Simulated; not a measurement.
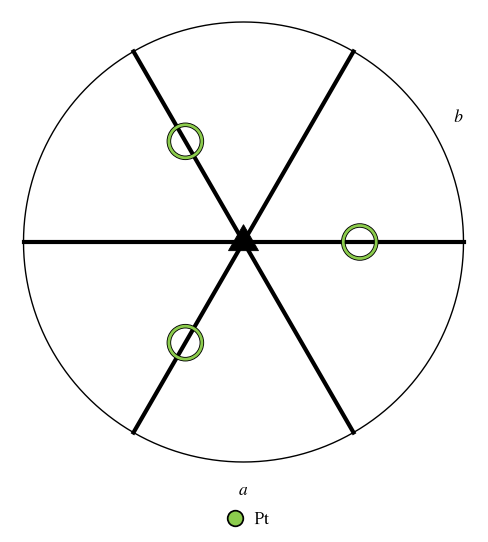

Crystal: PtSe₂, the input geometry of an electronic-structure calculation (not necessarily at equilibrium); the starting structure was generated, so it need not be a known form of this composition. Directions from one selenium atom at (2/3, 1/3, 0.088) to its bonded neighbours, in stereographic projection down c (filled: above the plane of the page or in it, open: below). The drawing is computed from the coordinates (standard cell, symmetry found to 0.002 Å).

Neighbours are counted up to 3.12 Å for Pt. The symmetry elements of the site are drawn in: heavy lines are mirror planes (a heavy rim: a mirror in the plane of the page); lens, triangle, square and hexagon are 2-, 3-, 4- and 6-fold axes, a lens in an open square is −4, a triangle in an open hexagon −6; thin dashed diameters join the ends of axes that lie in the page; a small open circle marks inversion.

```yaml
crystal:
  lattice:
    - [3.64099, 0.00000, 0.00000]
    - [-1.82050, 3.15319, 0.00000]
    - [0.00000, 0.00000, 16.45351]
  atoms:
    - { symbol: Pt, position: [0.00000, 0.00000, 0.00076] }
    - { symbol: Se, position: [0.33333, 0.66667, 0.24468] }
    - { symbol: Se, position: [0.66667, 0.33333, 0.08789] }
    - { symbol: Pt, position: [0.66667, 0.33333, 0.33410] }
    - { symbol: Se, position: [0.00000, 0.00000, 0.57802] }
    - { symbol: Se, position: [0.33333, 0.66667, 0.42122] }
    - { symbol: Pt, position: [0.33333, 0.66667, 0.66743] }
    - { symbol: Se, position: [0.66667, 0.33333, 0.91135] }
    - { symbol: Se, position: [0.00000, 0.00000, 0.75455] }
```

### How many neighbours are there, and at what angles?

3: 3 Pt at 2.54 Å. Angles between bonds: 91° (3×).

### What is the site's symmetry in the crystal?

Point group 3m (C3v), order 6: one threefold axis, three mirror planes. In No. 160, R3m, hexagonal axes this is Wyckoff position 3a.

Cost: the PBE single point behind this (3 atoms in its input) took 5.2 s on 4 threads (processor not recorded). Launch command: `dft run input.yaml --threads 4 --pin off --max-ram 3686MiB --backend cpu --events-out ev --progress --plain --runs-dir out`. The program was a development build.
